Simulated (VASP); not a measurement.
System: zincblende LiCl, space group F-43m (No. 216), 2 atoms in the primitive cell, relaxed with r2SCAN; cubic a = 5.466 Å. Starting point: PBE, VASP PAW GW set, no spin polarisation, no spin-orbit coupling, 4×4×4 k mesh, 500 eV cutoff, Gaussian smearing of 0.01 eV (VASP 6.6.1). Many-body step: G0W0 with empty bands 121, screening cutoff 120 eV and frequency points 64.

In PBE the smallest gap over these k points is 6.05 eV, with direct gaps of 6.05 eV at Γ, 7.47 eV at X and 8.65 eV at L.

What does G0W0 give?

Answer. Over the k points that were corrected, the smallest gap goes from 6.05 eV in PBE (direct at Γ) to 8.77 eV in G0W0 (direct at Γ), a change of +2.72 eV (+45 %). Counted from the valence top, the lowest empty level moves by +2.72 eV at Γ, +2.77 eV at X and +3.00 eV at L; over the 8 points that were corrected the shifts run from +2.72 to +3.00 eV: a spread of 0.28 eV on a mean of 2.87 eV, so one scissor shift describes this level only roughly. The top filled level also moves against the valence top, by −0.14 eV at W. Down to 2.0 eV under the top, the filled levels drop by about 0.16 eV more for each eV of depth, so the valence band is stretched by about 16 %.

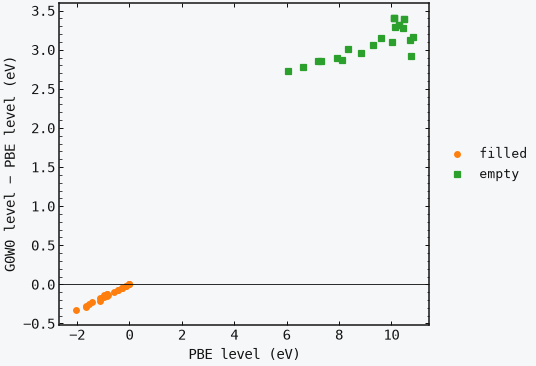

Change of each level from PBE to G0W0 against its PBE energy, both sets counted from their own valence top.

```csv
k point,PBE direct gap (eV),G0W0 direct gap (eV)
Γ,6.05,8.77
X,7.47,10.37
L,8.65,11.70
```

The k mesh is coarse (spacing up to 0.50 Å⁻¹), so the values aren't converged. The usual form of LiCl is rocksalt. Bands, cutoffs and mesh are finite, so these values aren't at the basis limit.

Run time: the VASP run behind this (2 atoms in its input) needed 2.5 min on one MPI rank of Intel Xeon Platinum 8488C. The command was `mpirun -np 1 vasp_std`. The host was shared, so the time is rough.
